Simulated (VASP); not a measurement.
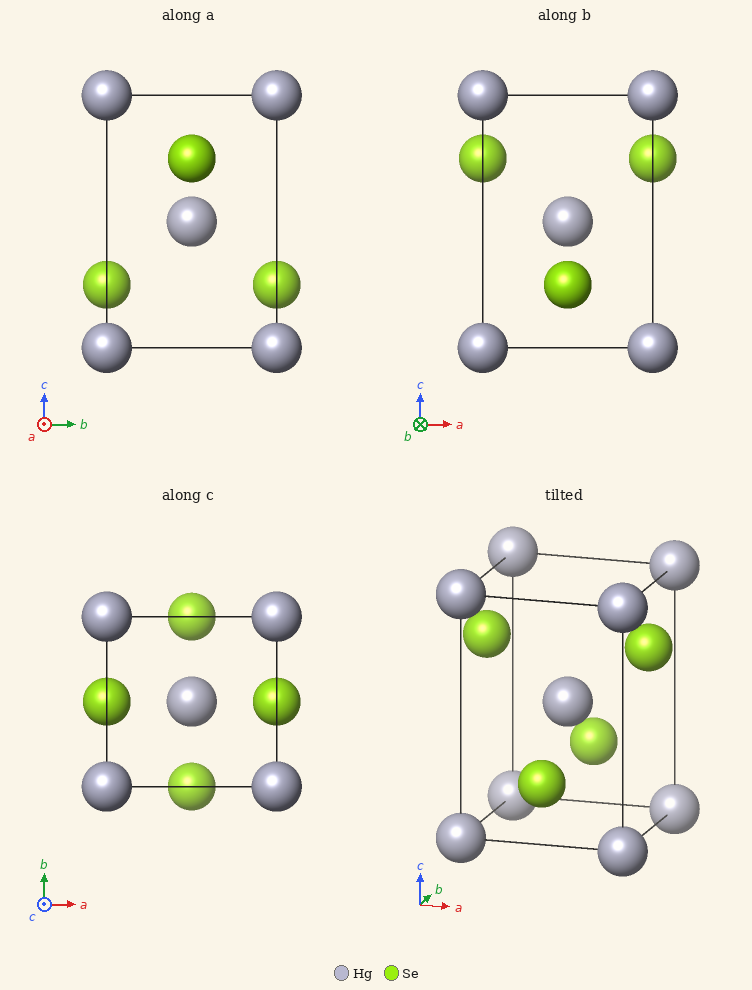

Spheres-only representation of a periodic structure, projected along the a axis, along the b axis, along the c axis and slightly off an axis. Lines trace the edges of the conventional unit cell.

Lattice parameters: a = 4.2862 Å, b = 4.2862 Å, c = 6.3699 Å, α = 90.000°, β = 90.000°, γ = 90.000°.

> Set out the cell and atoms as a CIF with its space group and independent sites.

```cif
data_structure
_symmetry_space_group_name_H-M 'I -4 m 2'
_symmetry_Int_Tables_number 119
_cell_length_a 4.2862
_cell_length_b 4.2862
_cell_length_c 6.3699
_cell_angle_alpha 90.000
_cell_angle_beta 90.000
_cell_angle_gamma 90.000
_cell_volume 117.03
loop_
_atom_site_label
_atom_site_type_symbol
_atom_site_symmetry_multiplicity
_atom_site_Wyckoff_symbol
_atom_site_fract_x
_atom_site_fract_y
_atom_site_fract_z
_atom_site_occupancy
Hg1 Hg 2 a 0.0000 0.0000 0.0000 1
Se1 Se 2 d 0.5000 0.0000 0.2500 1
```

Origin of the cell: a structure type filled with these elements by a generator (whether the compound takes this form wasn't checked). The cell was then strained or its atoms displaced on purpose. It was the input of a calculation with VASP.

Time and hardware: the PBE single point behind this (2 atoms in its input) took 44 s of wall time on one MPI rank of Intel Xeon Platinum 8488C. The command was `mpirun -np 1 vasp_std`. The host was shared, so the time is rough.
